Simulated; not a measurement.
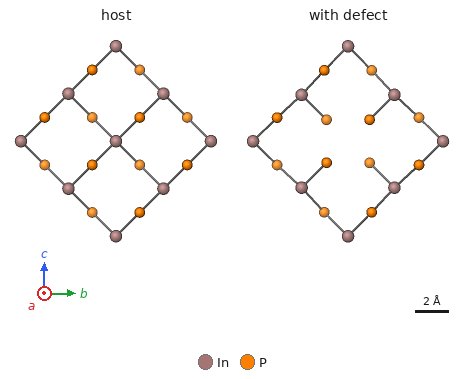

Left: perfect InP. Right: the same region with one point defect, after relaxing the atoms in a supercell of 64 sites. A ball-and-stick model of the atoms within 6.0 Å of one point, in a slice 5.0 Å thick across the line of sight, seen along the a axis.

All numbers below come from DFT, PBEsol, PAW, plane waves. Settings: plane-wave cutoff 420 eV; k-point mesh 1 × 1 × 1; collinear spin. Fermi-Dirac smearing of 0.01 eV. A uniform background neutralises the charged cell. The axes drawn are those of the host's conventional cell.

Question: Which defect is it?

Answer: An indium atom is taken out (a vacancy).

The charge state of the cell is −1.

Question: How does the lattice respond?

Answer: Around the empty In site the host had 4 P at 2.55 Å; after relaxation the nearest atoms are 4 P at 2.30 to 2.32 Å. Of the host's atoms, a phosphorus atom moves furthest from its site, by 0.25 Å. The cell's net moment is 2.00 μB.

Limits of the set-up: the cell is charged, on a uniform background, and energies carry no finite-size correction.

The PBEsol relaxation behind this (63 atoms in its input) took 4.7 s of wall time on one NVIDIA GB200 GPU, with 8 threads of Arm Neoverse V2. Launch command: `dft run in.yaml --threads 8 --pin off --max-ram 118750MiB --runs-dir r --events-out ev --progress --plain --backend cuda --devices 0, --max-vram 170GiB`. The machine was shared, and the program was a development build.
